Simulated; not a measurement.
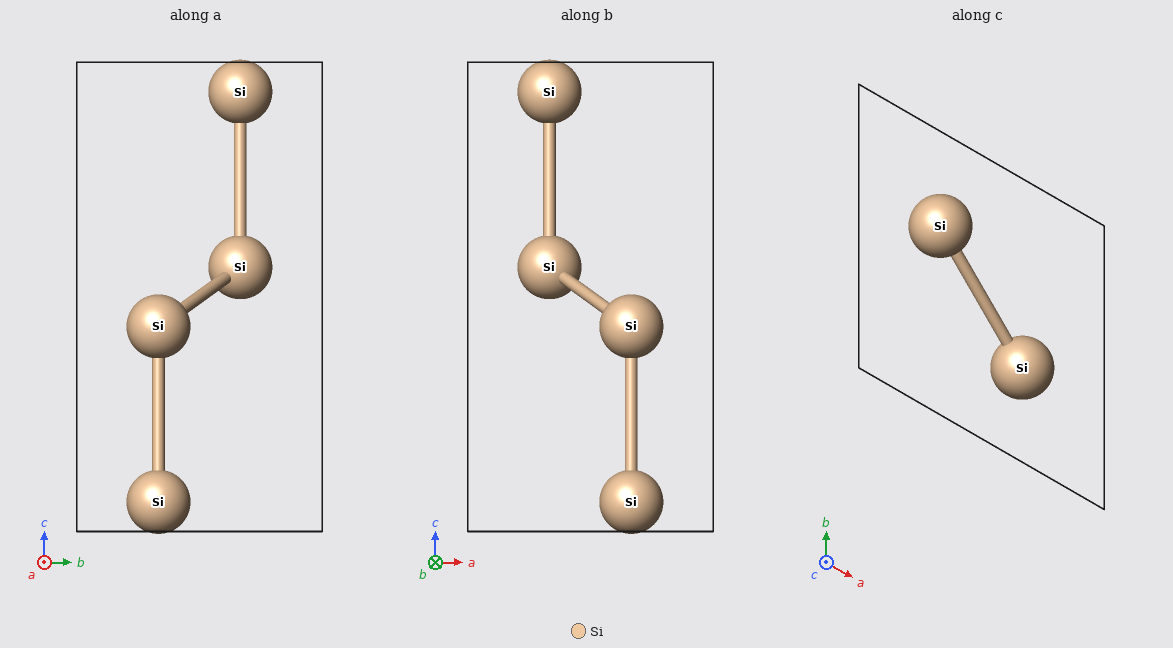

Ball-and-stick drawing of the structure, looking along the a axis, along the b axis and along the c axis. The conventional unit cell is drawn as a box.

Lattice parameters: a = 3.825 Å, b = 3.825 Å, c = 6.332 Å, α = 90.00°, β = 90.00°, γ = 120.00°.

**Put the structure into a table of Wyckoff sites, with free fractional coordinates to two decimals.**

Space group P6_3/mmc (No. 194).
| atom | site | x | y | z |
| --- | --- | --- | --- | --- |
| Si | 4f | 0.3333 | 0.6667 | 0.56 |

The initial geometry was a structure type filled with this element by a generator (whether the element takes this form wasn't checked). Earlier steps of the study may have refined or changed the cell and positions. The program was used for an electronic-structure calculation on it.

Time and hardware: the r2SCAN+rVV10 single point behind this (4 atoms in its input) needed 8.8 s (wall time) on 2 threads of Arm Neoverse V1, with a peak memory of 0.61 GiB. The host was shared, so the time is rough. The program was a development build.
